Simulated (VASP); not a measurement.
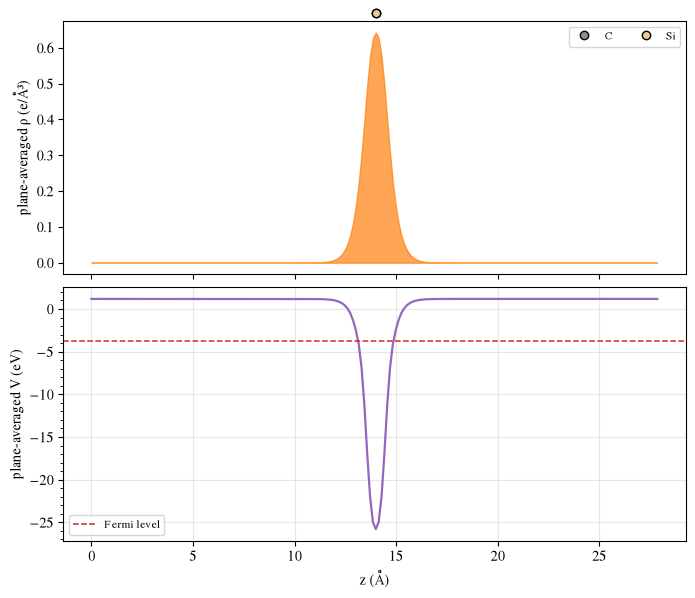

*SiC (slab). Plane average of the electrostatic potential energy of an electron and of the valence charge density (pseudo) across the slab. Circles mark the heights of the atoms.*

Theory: VASP 6.6.1, Kohn-Sham DFT of a periodic cell, PBE with D3(BJ), VASP PAW PBE potentials, recommended.

### How far above the Fermi level of the calculation is the vacuum level?

4.9 eV. The slab has a gap, so where the Fermi level lies in it, or at its edge, is a convention, and this isn't a work function in the metallic sense.

### What are the slab's thickness and the vacuum gap?

The outermost nuclei are 0.0 Å apart, in 1 atomic plane; the rest of the cell's height, 28.0 Å, is vacuum.

Time and hardware: the PBE+D3(BJ) single point behind this (2 atoms in its input) took 36 s on one MPI rank of AMD EPYC 9R45 (Zen 5). The command was `mpirun -np 1 vasp_std > vasp.out`. The host was shared with other jobs, which can slow a run.
